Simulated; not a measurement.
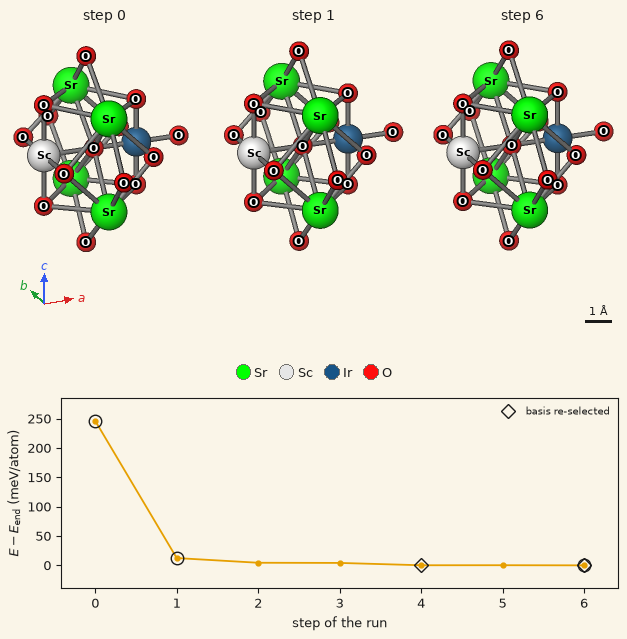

Frames of a relaxation of crystalline Sr2ScIrO6 (built on the K2NaCrF6 type) (coarse preliminary run), marked on the history of the run. The picture is a ball-and-stick view of the atoms within 4.2 Å of the atom that moves most (axes of the conventional cell (4 times the calculation's cell)), seen from a free direction. Lengths and directions refer to the drawn axes.

Case: K2NaCrF6 type (Fm-3m, No. 225).

Level of theory: DFT PBE, scalar-relativistic, plane waves, PAW.

Input
```yaml
crystal:
  lattice:
    - [0.0, 3.9347513616, 3.9347513616]
    - [3.9347513616, 0.0, 3.9347513616]
    - [3.9347513616, 3.9347513616, 0.0]
  atoms:
    - { symbol: Sr, position: [0.25, 0.25, 0.25] }
    - { symbol: Sr, position: [0.75, 0.75, 0.75] }
    - { symbol: Sc, position: [0.5, 0.5, 0.5] }
    - { symbol: Ir, position: [0.0, 0.0, 0.0] }
    - { symbol: O, position: [0.7707, 0.2293, 0.2293] }
    - { symbol: O, position: [0.2293, 0.7707, 0.2293] }
    - { symbol: O, position: [0.2293, 0.7707, 0.7707] }
    - { symbol: O, position: [0.7707, 0.2293, 0.7707] }
    - { symbol: O, position: [0.2293, 0.2293, 0.7707] }
    - { symbol: O, position: [0.7707, 0.7707, 0.2293] }
basis:
  ecutwfc: 420
kpoints:
  mp_grid: { grid: [4, 4, 4] }
hamiltonian:
  xc: pbe
scf:
  occupations: { method: gaussian, width: 0.1 }
  lower_state_search: "off"
output:
  forces: true
  stress: true
  eigenvalues: true
relax:
  adjacent_minimum: "off"
  f_tol: 0.04
  max_steps: 70
  cell: { stress_tol: 0.4 }
```

Launched with:
```bash
dft run input.yaml --threads 1 --pin off --max-ram 2560MiB --backend cpu --events-out ev --progress --plain --runs-dir out
```

**Describe the path.**

After 4 accepted moves (6 points after the start) the energy has fallen by 246 meV per atom. The largest force component goes from 6.2 to 0.0006 eV/Å. Pressure: 24.46 GPa at the start and 0.03 GPa at the end. The SCF was repeated twice at an unchanged geometry on a basis and grid sized afresh for the cell, which shifted the energy by 4.0 meV per atom at most. The largest moves relative to the cell, 0.12 Å, are those of O5, O6, O7, O8, O9 and O10. O7 goes along −a. Sr and Ir and Sc stay in place. The volume changes by +6.9 %, with a = b = c 7.870 → 8.047 Å (+2.3 %). Among the contacts that change: Ir4–O10 1.804 → 1.961 Å, Sr1–Sc3 3.408 → 3.484 Å, Sc3–O10 2.130 → 2.063 Å, Sr1–O10 2.787 → 2.845 Å. Bond angles that change, for instance: Sr1–O7–Sr1 173.3° → 178.0°, Sr1–O7–Ir4 93.4° → 91.0°, Sr1–O7–Sc3 86.6° → 89.0°. The space group stays Fm-3m (No. 225). The run took 25 s on 1 thread of Intel(R) Xeon(R) Platinum 8259CL CPU @ 2.50GHz (Skylake/Cascade Lake), on a shared host, peak memory 0.48 GiB. From step 0 to 1: O atoms move most (0.09 Å), volume +5.8 %, energy −234 meV per atom. From step 1 to 6: O atoms move most (0.03 Å), volume +1.1 %, energy −12.4 meV per atom.

| step | E − E(0), meV/atom | largest force component, eV/Å | pressure, GPa | volume, Å³/atom | note |
| --- | --- | --- | --- | --- | --- |
| 0 | 0.00 | 6.1792 | 24.46 | 12.184 |  |
| 1 | -233.88 | 1.0366 | 2.61 | 12.888 |  |
| 2 | -241.90 | 0.1479 | 1.61 | 12.875 |  |
| 3 | -242.17 | 0.0141 | -0.05 | 12.992 |  |
| 4 | -246.15 | 0.0130 | 0.45 | 12.992 | same geometry, new basis |
| 5 | -246.08 | 0.0006 | 0.03 | 13.026 |  |
| 6 | -246.31 | 0.0006 | 0.03 | 13.026 | same geometry, new basis |
